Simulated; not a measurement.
**Run report: C, geometry relaxation**

System: C (1 atom in the cell).
Method: DFT PBE, scalar-relativistic, plane waves, PAW, no spin polarisation.

The structure was made by a generator, so it may or may not be a known phase. Figures and captions count atoms from 1; the log counts them from 0 in places.

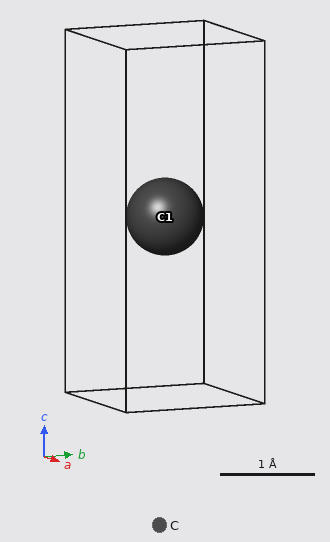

Figure 1. The structure as given in the input (ball-and-stick view of the cell of the calculation, seen slightly off an axis; atoms are numbered from 1 in the order of the input). Near neighbours in the crystal (not all of them lie inside the picture): C has 4 C at 1.62 Å.

### Input file
```yaml
crystal:
  lattice:
    - [1.624578889, 0.0, 0.0]
    - [0.0, 1.624578889, 0.0]
    - [0.0, 0.0, 3.9329356516]
  atoms:
    - { symbol: C, position: [0.5, 0.5, 0.5] }
basis:
  ecutwfc: 420
kpoints:
  mp_grid: { grid: [34, 34, 14] }
hamiltonian:
  xc: pbe
scf:
  occupations: { method: gaussian, width: 0.1 }
output:
  forces: true
  stress: true
  eigenvalues: true
  write_density: true
  write_potential: true
  elf: true
  volumetric_format: npy
relax:
  adjacent_minimum: "off"
  f_tol: 0.01
  max_steps: 80
  cell: { stress_tol: 0.05 }
```

Run as:
```bash
dft run input.yaml --threads 1 --pin off --max-ram 2560MiB --backend cpu --events-out ev --progress --plain --runs-dir out
```

### What the program printed
```
Engine: dft, aarch64-unknown-linux-gnu
Pseudopotentials: kind: paw
Pseudopotential: C, paw, valence charge 4, recommended cutoff 420 eV (normal), C.paw
Functional definition: PBE
  parameter kappa = 0.804
  parameter beta = 0.06672455060314922
  exchange = pbe_x(kappa = kappa, mu = beta*pi^2/3)
  correlation = pbe_c(beta = beta)
Crystal: 1 atoms, lattice volume = 10.380 Å³
Basis set: ecut = 420 eV, 201 PW (Γ), exchange–correlation on 24×24×54 points (8 copies of the dense FFT grid, shifted against one another)
Bands: 6, of which v1, the nominal top of the filled ones, is band 2 counted from 1 (1 counted from 0)
Symmetry: 16 space group operations
Space group: P4/mmm (ITA 123), of the structure as read, at distance tolerance 2.2e-5 Å
k-points: 1368 of 16184
Non-local potential: C, projectors of the file, l = 0: 2, l = 1: 2, l = 2: 1
PAW form: soft (Blöchl's): semilocal exchange-correlation on the pseudo side does not see the compensation charge
PAW one-centre angular grid: C, 110 points (default); XC on 64 Gauss nodes
Initial density: superposition of atomic densities (neutral atoms: chi_scale 0, normalization atom), corrected by the library's trained network
Initial wavefunctions: pseudopotential atomic-orbital guess
Functional: x = pbe(κ = 0.804, μ = 0.2195149727645171), c = pbe(β = 0.06672455060314922)
SCF iter   1: F=—  HF=-248.337415 eV  |F-HF|=—  |Δ(HF+E_count)|=         —  Δρ=9.46e-3  dr2=5.53e-3  ethr=1.77e-3  ⟨swp⟩=5.0  Hψ=66288  notcnv=0
preconditioner: auto → LDOS  [metal: Δε(μ)=0.004 eV  Ē_g=20.619 eV  σ=0.100 eV  W_gap=0.02  n_scr=2 (ndim 8)  ℏωp=23.1 eV  f_vac=0.100  D(μ)=0.34/eV (n_scr^D=2)  β→1.0]
SCF iter   2: F=—  HF=-248.339906 eV  |F-HF|=—  |Δ(HF+E_count)|=   2.49e-3  Δρ=1.48e-3  dr2=1.67e-4  ethr=1.38e-4  ⟨swp⟩=2.5  Hψ=24563  notcnv=0  defer=18
SCF iter   3: F=—  HF=-248.339951 eV  |F-HF|=—  |Δ(HF+E_count)|=   4.58e-5  Δρ=2.84e-4  dr2=4.07e-6  ethr=4.18e-6  ⟨swp⟩=2.1  Hψ=10331  notcnv=0  defer=18
SCF iter   4: F=—  HF=-248.339938 eV  |F-HF|=—  |Δ(HF+E_count)|=   1.30e-5  Δρ=2.08e-5  dr2=1.14e-8  ethr=1.02e-7  ⟨swp⟩=1.9  Hψ=9735  notcnv=0  defer=18
iter 5 did not close the SCF: its close was put off for the readings that it lacked (scf_convergence_deferred on its scf_iter line)
SCF iter   5: F=-248.339938 eV  HF=-248.339938 eV  |F-HF|=4.92e-10  |Δ(HF+E_count)|=   3.50e-8  Δρ=3.34e-6  dr2=2.22e-10  ethr=2.84e-10  ⟨swp⟩=2.2  Hψ=10910  notcnv=0  defer=18
SCF iter   6: F=-248.339938 eV  HF=-248.339938 eV  |F-HF|=9.66e-13  |Δ(HF+E_count)|=  5.25e-10  Δρ=1.90e-7  dr2=8.46e-13  ethr=5.54e-12  ⟨swp⟩=3.8  Hψ=31162  notcnv=0
the search or the solves at the SCF's close seem to have found levels that the self-consistency loop had missed (the run counts 1). By its estimate they hold under 1e-12 electrons; where the run keeps them, the occupations were computed again with them
SCF 1 converged in 6 iterations: F = -248.339938 eV  dr2 = 8.46e-13
  greatest PAW one-centre occupation: 0.682 electrons in one spin orbital (limit 2), on the C atom at site 0 (counted from 0), in its partial waves of l = 0
relax step   1: F+E_penalty+E_count = -248.33993849 eV  Δ(F+E_penalty+E_count) = +0.000e0 eV  max|allowed force component| = 0.000e0 eV/Å  Δτ_max = 0.0000 Å  P = +0.005 GPa  Ω = 10.380 Å³  (6 SCF iters, accepted)
Initial density: handed on by an earlier stage of this run
Initial wavefunctions: pseudopotential atomic-orbital guess (no wavefunctions were taken with the density)
iter 1 solved again at ethr=4.26e-7 eV; its pass at ethr=3.10e-3 eV (dr2=1.70e-5 eV) is discarded
SCF iter   1: F=—  HF=-248.339953 eV  |F-HF|=—  |Δ(HF+E_count)|=         —  Δρ=2.50e-6  dr2=8.57e-10  ethr=4.26e-7  ⟨swp⟩=2.0  Hψ=89023  notcnv=0
eigensolver tolerance schedule: the retry pair's looser diagonalisation over-reported the residual by 19881.39 of it (diagonalisation noise at an unbounded share of the residual, at the tolerance the schedule requests for it); recorded, not acted on — ethr = c·dr2/N_el stays at c = 1.0e-1
preconditioner: auto → LDOS  [metal: Δε(μ)=0.004 eV  Ē_g=20.649 eV  σ=0.100 eV  W_gap=0.02  n_scr=2 (ndim 8)  ℏωp=23.1 eV  f_vac=0.156  D(μ)=0.33/eV (n_scr^D=2)  β→1.0]
SCF iter   2: F=—  HF=-248.339938 eV  |F-HF|=—  |Δ(HF+E_count)|=   1.41e-5  Δρ=2.10e-6  dr2=5.71e-10  ethr=2.14e-11  ⟨swp⟩=3.1  Hψ=12814  notcnv=0
SCF iter   3: F=—  HF=-248.339938 eV  |F-HF|=—  |Δ(HF+E_count)|=   4.61e-9  Δρ=1.11e-6  dr2=1.66e-10  ethr=1.43e-11  ⟨swp⟩=2.1  Hψ=10119  notcnv=0
SCF iter   4: F=—  HF=-248.339938 eV  |F-HF|=—  |Δ(HF+E_count)|=   1.01e-9  Δρ=6.89e-7  dr2=6.55e-11  ethr=4.16e-12  ⟨swp⟩=1.7  Hψ=9365  notcnv=0
SCF iter   5: F=-248.339938 eV  HF=-248.339938 eV  |F-HF|=6.47e-11  |Δ(HF+E_count)|=  5.33e-10  Δρ=2.38e-7  dr2=7.99e-12  ethr=1.00e-12  ⟨swp⟩=3.3  Hψ=28777  notcnv=0
SCF 2 converged in 5 iterations: F = -248.339938 eV  dr2 = 7.99e-12
relax step   2: F+E_penalty+E_count = -248.33993849 eV  Δ(F+E_penalty+E_count) = +6.963e-12 eV  max|allowed force component| = 0.000e0 eV/Å  Δτ_max = 0.0000 Å  P = +0.006 GPa  Ω = 10.380 Å³  stress off target by 4.96e-2 GPa  SCF on the basis re-selected at this cell (its energy is not comparable with the rows above)  (5 SCF iters)
```

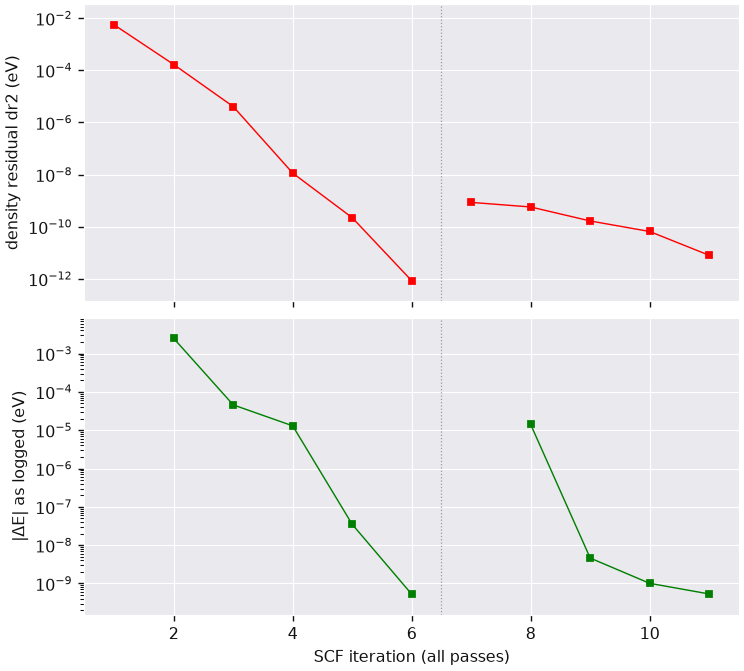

Figure 2. Convergence of the self-consistent field: density residual dr2 and size of the energy change against the SCF iteration. The dotted lines part the SCF passes of the relaxation: geometry steps, rejected trials and re-solves on a re-selected basis. The passes take 6 and 5 iterations.

```
basis re-selected at this cell: Δ(F+E_penalty+E_count) = +6.963e-12 eV, ΔP = +0.000 GPa vs the last step (what re-selecting the basis moved, of the pressure what is left beyond the Pulay correction that the steps carried, after the strain that the cell walked since its last selection, with what the two solves' SCF thresholds leave and, on support functions, any second-order correction that the steps lacked; it is no measure of the basis error at this ecutwfc). This SCF's stress stands 4.96e-2 GPa from its target on what of the cell is left free (relax.cell.stress_tol is 5.00e-2 GPa) and its largest allowed force component is 0.00e0 eV/Å (relax.f_tol is 1.00e-2 eV/Å): within both
SCF converged after 5 iterations
Free energy (F): -248.339938 eV
Harris-Foulkes:  -248.339938 eV  (|F-HF|=6.47e-11)
Internal energy: -248.338297 eV  (E = F + TS)
E sigma→0 (E₀):  -248.339117 eV
Entropy (-TS):   -0.001642 eV (-1.642 meV/atom)
Fermi energy:    5.031112 eV
--- Per-component energies (eV) ---
  E_band       = -10.932499
  E_kinetic    = 86.026103
  E_local      = -178.426933  (includes V_loc(G=0)·N_el)
  E_nonlocal   = 27.399782
  E_hartree    = 59.016037
  E_xc         = -47.164061
  E_vxc        = -58.364300  (∫ρ·V_xc dr)
  E_paw        = -98.390932  (= ΣΔE_a)
  E_vpaw       = -5.599268  (= ΣTr[D̂ρ^β])
  E_aug_tail   = 0.000006  (compensation charges beyond the density's cutoff)
  E_ewald      = -96.798298
  E_smearing   = -0.001642  (= −TS)
  E_closure    = -0.000000  (closes the sum)
  Σ components = -248.339938   (vs F -248.339938, Δ=0.00e0)
--- Forces (eV/Å), atoms counted from 1 ---
  atom   1  C      0.00000000    -0.00000000     0.00000000
  max |Σ_I F_I| component: 1.58e-30 eV/Å
--- Stress (GPa, compression-positive) ---
       -0.016520       0.000000       0.000000
        0.000000      -0.016520       0.000000
        0.000000       0.000000       0.049571
  P = ⅓ Tr σ = 0.0055 GPa (0.055 kbar)
--- Band table (eV; the first three rows and the last of 1368) ---
  k-point 0: bands = ["-14.1120", "-1.4601", "8.8718", "20.7740", "20.7740", "26.3082"]
  k-point 1: bands = ["-14.1082", "-1.5088", "9.0259", "20.7741", "20.7741", "25.7656"]
  k-point 2: bands = ["-14.0974", "-1.6408", "9.4724", "20.7748", "20.7748", "24.4739"]
  k-point 1367: bands = ["2.2632", "2.2632", "12.8057", "13.7045", "19.1944", "29.6462"]
--- Relaxed structure (1 steps of the walk, 1 accepted, 1 SCFs on fresh bases) ---
  F+E_penalty+E_count = -248.33993849 eV   max|allowed force component| = 0.000e0 eV/Å   (the final SCF, on the basis selected at the relaxed cell)
  cell:  # Å, volume = 10.3800 Å³
    - [1.624578889, 0.0, 0.0]
    - [0.0, 1.624578889, 0.0]
    - [0.0, 0.0, 3.9329356516]
  atoms:
    - { symbol: C, position: [0.5, 0.5, 0.5] }
```

### Trajectory as extended XYZ (Å, eV, eV/Å), 2 frames, from step=1 to step=2
```
1
Lattice="1.6246 0.0000 0.0000 0.0000 1.6246 0.0000 0.0000 0.0000 3.9329" Properties=species:S:1:pos:R:3:forces:R:3 step=1 energy=-248.33994 pressure_GPa=0.01
C     0.8123    0.8123    1.9665    0.0000   0.0000   0.0000
1
Lattice="1.6246 0.0000 0.0000 0.0000 1.6246 0.0000 0.0000 0.0000 3.9329" Properties=species:S:1:pos:R:3:forces:R:3 step=2 energy=-248.33994 pressure_GPa=0.01
C     0.8123    0.8123    1.9665    0.0000   0.0000   0.0000
```

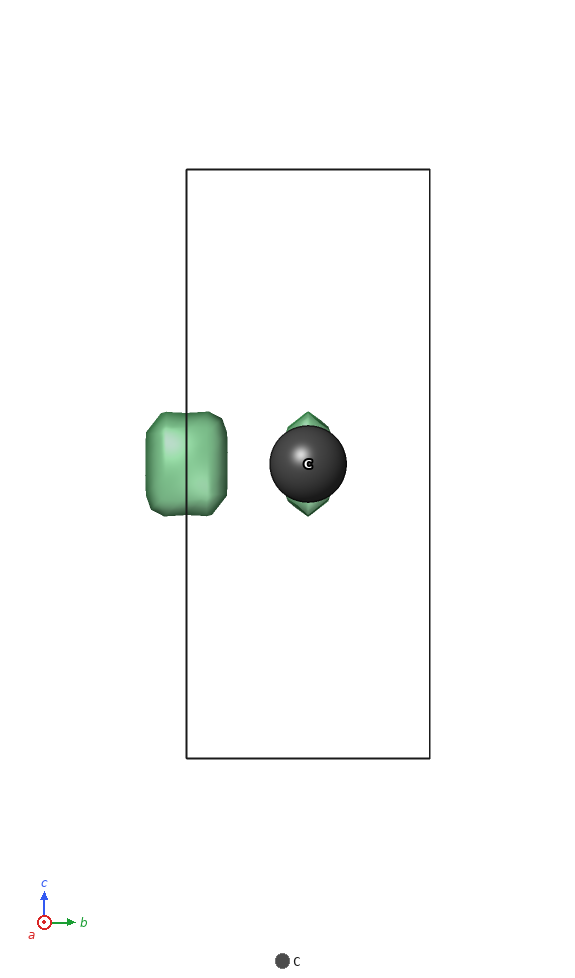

Figure 3. Isosurface of the ELF at 0.8 (green), seen along the a axis. Only the valence region is drawn (cores and ρ < 0.01 e/Å³ removed). Sticks mark near contacts. The outline is the cell set on symmetry axes. Values along the shortest contacts: C–C (1.62 Å): the ELF peaks at about 0.85 between the atoms, which marks localised, shared-pair bonding. In a PAW calculation such maps are meaningful between the atoms, not at the nuclei.

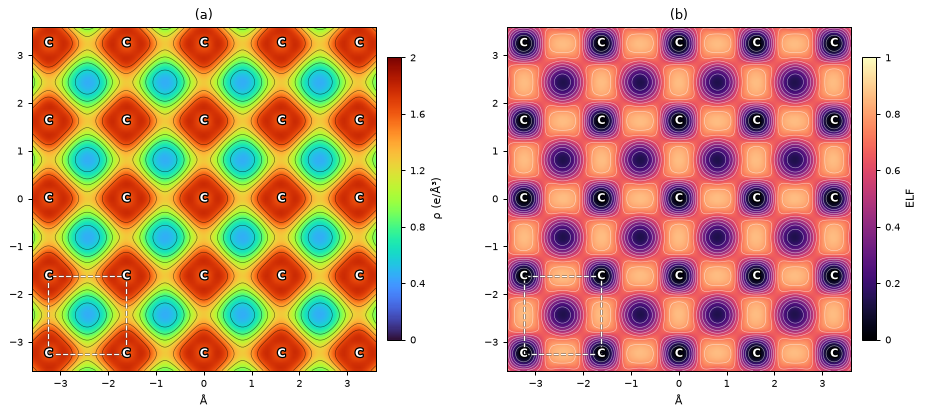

Figure 4. (a) valence electron density; (b) ELF on the (001) plane of the conventional cell. The section cuts through C sites. Away from the nuclei the density in this plane falls to 0.46 e/Å³ at its lowest.

### Key numbers

```tsv
quantity	value
outcome	converged
space group (tolerance 0.01 Å)	P4/mmm (123)
electrons treated	4
free energy	−248.3399 eV
Fermi energy	5.031 eV
gap on the k-point mesh	none (metallic)
pressure	0.01 GPa
final volume	10.38 Å³
largest force (length of the vector) at the end	under 0.001 eV/Å
final cell	a = 1.625 Å, b = 1.625 Å, c = 3.933 Å, α = 90.00°, β = 90.00°, γ = 90.00°
hardware	1 thread of Arm Neoverse V2, 24 GiB of memory available, shared host
wall time	14 s
peak memory	0.42 GiB
```
